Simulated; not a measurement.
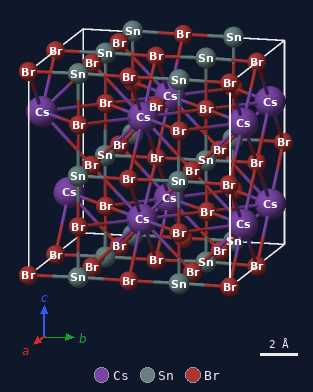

Starting structure of a defect cell of composition Cs8Sn8Br25 (cell charge +1). A ball-and-stick model of the cell of the calculation (origin shifted), seen slightly off an axis.

These are results of an electronic-structure code, DFT, PBEsol, PAW, plane waves, not measurements.

The input:
```yaml
crystal:
  lattice:
    - [11.500000, 0.000000, 0.000000]
    - [0.000000, 11.500000, 0.000000]
    - [0.000000, 0.000000, 11.500000]
  atoms:
    - { symbol: Cs, position: [0.997949, 0.000321, 0.998469] }
    - { symbol: Cs, position: [0.999587, 0.999165, 0.500660] }
    - { symbol: Cs, position: [0.001071, 0.498581, 0.998688] }
    - { symbol: Cs, position: [0.995778, 0.500271, 0.498762] }
    - { symbol: Cs, position: [0.502180, 0.000078, 0.002546] }
    - { symbol: Cs, position: [0.501212, 0.000912, 0.500169] }
    - { symbol: Cs, position: [0.499523, 0.498250, 0.998821] }
    - { symbol: Cs, position: [0.497575, 0.502350, 0.499731] }
    - { symbol: Sn, position: [0.252657, 0.249166, 0.247253] }
    - { symbol: Sn, position: [0.250467, 0.249522, 0.748990] }
    - { symbol: Sn, position: [0.251184, 0.749441, 0.249953] }
    - { symbol: Sn, position: [0.248428, 0.748512, 0.751903] }
    - { symbol: Sn, position: [0.752463, 0.250417, 0.249989] }
    - { symbol: Sn, position: [0.749494, 0.250085, 0.752155] }
    - { symbol: Sn, position: [0.751190, 0.747916, 0.252169] }
    - { symbol: Sn, position: [0.750314, 0.750812, 0.750731] }
    - { symbol: Br, position: [0.251467, 0.250533, 0.997654] }
    - { symbol: Br, position: [0.251100, 0.251530, 0.501531] }
    - { symbol: Br, position: [0.247490, 0.753599, 0.998913] }
    - { symbol: Br, position: [0.247893, 0.748941, 0.500432] }
    - { symbol: Br, position: [0.747182, 0.249459, 0.000994] }
    - { symbol: Br, position: [0.751236, 0.251810, 0.500954] }
    - { symbol: Br, position: [0.751863, 0.751092, 0.000359] }
    - { symbol: Br, position: [0.752912, 0.752478, 0.499887] }
    - { symbol: Br, position: [0.000487, 0.251869, 0.246087] }
    - { symbol: Br, position: [0.000619, 0.249996, 0.747936] }
    - { symbol: Br, position: [0.001881, 0.751445, 0.249698] }
    - { symbol: Br, position: [0.000729, 0.750999, 0.753291] }
    - { symbol: Br, position: [0.499677, 0.247173, 0.249685] }
    - { symbol: Br, position: [0.495585, 0.248968, 0.750187] }
    - { symbol: Br, position: [0.501622, 0.748075, 0.251503] }
    - { symbol: Br, position: [0.499733, 0.749644, 0.754542] }
    - { symbol: Br, position: [0.246356, 0.999992, 0.252321] }
    - { symbol: Br, position: [0.251413, 0.002668, 0.746164] }
    - { symbol: Br, position: [0.252011, 0.503758, 0.248877] }
    - { symbol: Br, position: [0.250855, 0.501416, 0.747423] }
    - { symbol: Br, position: [0.750123, 0.998505, 0.249523] }
    - { symbol: Br, position: [0.747961, 0.001411, 0.747836] }
    - { symbol: Br, position: [0.747001, 0.498951, 0.246975] }
    - { symbol: Br, position: [0.751692, 0.501685, 0.749906] }
    - { symbol: Br, position: [0.252096, 0.501114, 0.499691] }
  symmetry: { detect: false }
kpoints:
  mp_grid: { grid: [1, 1, 1], shift: [0.25, 0.25, 0.25] }
hamiltonian:
  xc: pbesol
total_charge: 1
scf:
  occupations: { method: fermi_dirac, width: 0.01 }
relax:
  f_tol: 0.03
  max_steps: 80
  escape_saddle: false
  adjacent_minimum: "off"
output:
  forces: true
  eigenvalues: true
  populations: true
  charged_corrections: { epsilon: 30 }
```

Launched with:
```bash
dft run in.yaml --threads 7 --pin off --max-ram 13300MiB --runs-dir r --events-out ev --progress --plain
```

Where does the relaxation end?

Answer. The largest move is that of Br35, 1.58 Å along −c. By element the largest moves are Br 1.58 Å, Sn 0.78 Å, Cs 0.52 Å. The cell stays as it was. Near-neighbour distances that change, for instance: Cs8–Br35 4.037 → 5.723 Å, Cs4–Br35 4.116 → 5.587 Å, Sn9–Br41 4.102 → 2.705 Å, Br36–Br41 2.849 → 4.029 Å. New near contacts form: Sn9–Br41 (4.10 → 2.70 Å). Near contacts open: Cs4–Br35 (4.12 → 5.59 Å), Cs8–Br35 (4.04 → 5.72 Å), Sn9–Br33 (2.87 → 3.80 Å). Among the angles between lasting bonds that change: Br18–Sn9–Br35 89.1° → 152.3°, Cs3–Br35–Cs7 89.8° → 135.5°, Cs4–Br41–Cs8 179.8° → 139.4°. The energy falls by 2.865 eV per cell of the calculation in 18 geometry steps. Largest force component: 2.6 eV/Å at the start, 0.027 eV/Å at the end. Cost: 3.6 min on 7 threads of Arm Neoverse-V2, peak memory 2.3 GiB.

The end point in the same view:

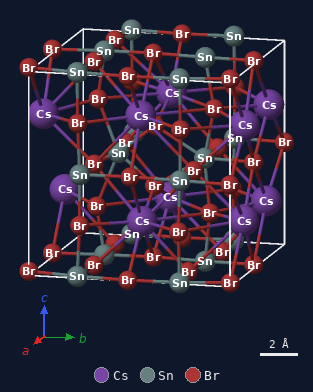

Limits of the set-up: the cell is charged, on a uniform background, and energies carry no finite-size correction.
